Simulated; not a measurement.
Consider CeVO4.

```yaml
crystal:
  lattice:
    - [7.34518, 0.00000, 0.00000]
    - [0.00000, 7.34518, 0.00000]
    - [0.00000, 0.00000, 6.48225]
  atoms:
    - { symbol: O, position: [0.00000, 0.19000, 0.35000] }
    - { symbol: O, position: [0.50000, 0.69000, 0.85000] }
    - { symbol: O, position: [0.31000, 0.00000, 0.10000] }
    - { symbol: O, position: [0.81000, 0.50000, 0.60000] }
    - { symbol: O, position: [0.00000, 0.81000, 0.35000] }
    - { symbol: O, position: [0.50000, 0.31000, 0.85000] }
    - { symbol: O, position: [0.69000, 0.00000, 0.10000] }
    - { symbol: O, position: [0.19000, 0.50000, 0.60000] }
    - { symbol: O, position: [0.00000, 0.31000, 0.90000] }
    - { symbol: O, position: [0.50000, 0.81000, 0.40000] }
    - { symbol: O, position: [0.31000, 0.50000, 0.15000] }
    - { symbol: O, position: [0.81000, 0.00000, 0.65000] }
    - { symbol: O, position: [0.50000, 0.19000, 0.40000] }
    - { symbol: O, position: [0.00000, 0.69000, 0.90000] }
    - { symbol: O, position: [0.19000, 0.00000, 0.65000] }
    - { symbol: O, position: [0.69000, 0.50000, 0.15000] }
    - { symbol: Ce, position: [0.00000, 0.00000, 0.00000] }
    - { symbol: Ce, position: [0.50000, 0.50000, 0.50000] }
    - { symbol: Ce, position: [0.00000, 0.50000, 0.25000] }
    - { symbol: Ce, position: [0.50000, 0.00000, 0.75000] }
    - { symbol: V, position: [0.00000, 0.00000, 0.50000] }
    - { symbol: V, position: [0.50000, 0.50000, 0.00000] }
    - { symbol: V, position: [0.50000, 0.00000, 0.25000] }
    - { symbol: V, position: [0.00000, 0.50000, 0.75000] }
```

Space group I4₁/amd; built by placing these elements on a known structure type; not relaxed (largest force 1.3 eV/Å); computed without spin polarisation; no Hubbard U on the f states and no spin–orbit coupling.

These are results of DFT, PAW plane waves, r2SCAN, not measurements.

> What can the converged electron localisation function tell about the bonding?

V–O (1.70 Å): the ELF peaks at about 0.80 in the valence shell of O, 0.5 Å from its nucleus, and is about 0.30 at the midpoint (no localised pair shows between them).
Ce–O (2.37 Å): the ELF is about 0.20 at the midpoint: no localised pair shows between them.
Ce–O (2.66 Å): the ELF is about 0.10 at the midpoint; no shared electron pair shows on this line.

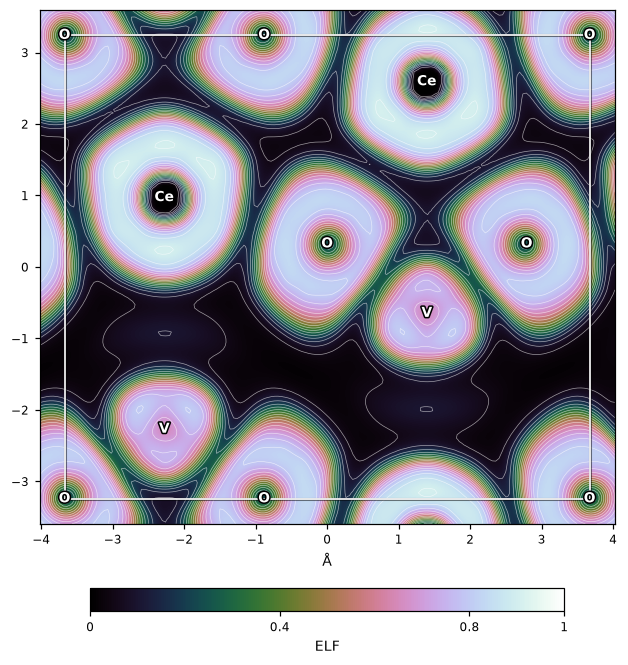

Computed electron localisation function on the (010) plane of the conventional cell. 

Core electrons are frozen (PAW), and the valence fields are smoothed inside the atomic spheres.

Timing: the run behind this (12 atoms in its input) needed 3.4 min of wall time on one thread (processor not recorded). The program was a development build.
